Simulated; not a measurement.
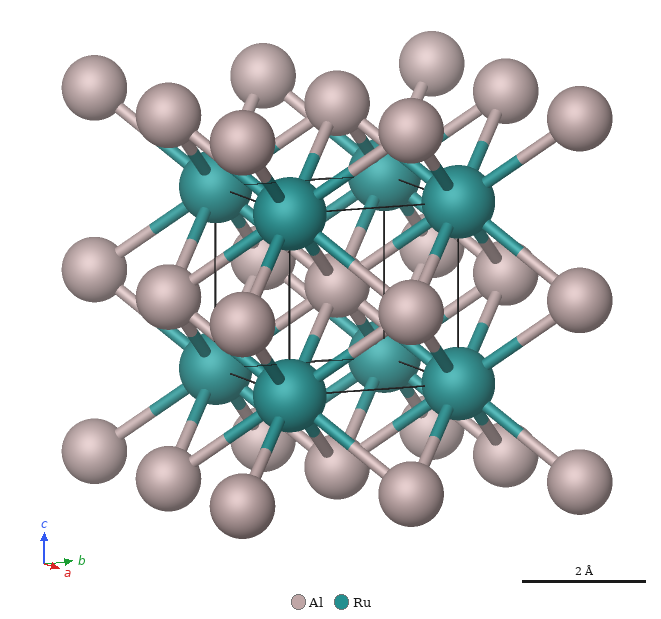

Structure drawing (ball-and-stick), viewed slightly off an axis. Lines trace the edges of the conventional unit cell. Atoms just outside the outline that bond to atoms inside are added.

AlRu, caesium chloride (CsCl, B2) type, space group Pm-3m (No. 221), a = 3.004 Å, b = 3.004 Å, c = 3.004 Å, α = 90.00°, β = 90.00°, γ = 90.00°. It derives from a structure type filled with these elements by a generator (whether the compound takes this form wasn't checked). Earlier steps of the study may have refined or changed the cell and positions. It was run through an electronic-structure code as a DFT input.

This one geometry was computed with an electronic-structure code (DFT, plane waves, PAW) at three levels of theory: LDA, r2SCAN and PBE.

Question: Which level gives the highest pressure at this volume, and what does that say about its equilibrium volume?

Answer: Highest: PBE (0.0 GPa), which points to the largest equilibrium volume. Lowest, with the smallest volume: LDA (-10.5 GPa). Levels within 0.5 GPa of each other can't be told apart.

Question: How does the band gap change with the level of theory?

Answer: All levels give a metal.

Question: Collect the results in a table.

Answer:
| level | cutoff (eV) | k-mesh of the run's cell | gap (eV) | pressure (GPa) |
| --- | --- | --- | --- | --- |
| LDA | 420 | 18×18×18 | metal | -10.5 |
| r2SCAN | 500 | 18×18×18 | metal | -4.6 |
| PBE | 420 | 18×18×18 | metal | 0.0 |

Gaps are taken on the k-mesh, the band path or extra points of each run.

Wall times with 2 atoms in the input: PBE single point, 26 s; LDA single point, 29 s; r2SCAN single point, 37 s. They ran on one thread of Arm Neoverse V1. Launch command: `dft run input.yaml --threads 1 --pin off --max-ram 2048MiB --backend cpu --events-out ev --progress --plain --runs-dir out`. Each time covers all that its run computed. The hosts were shared, so the times are rough. The program was a development build.
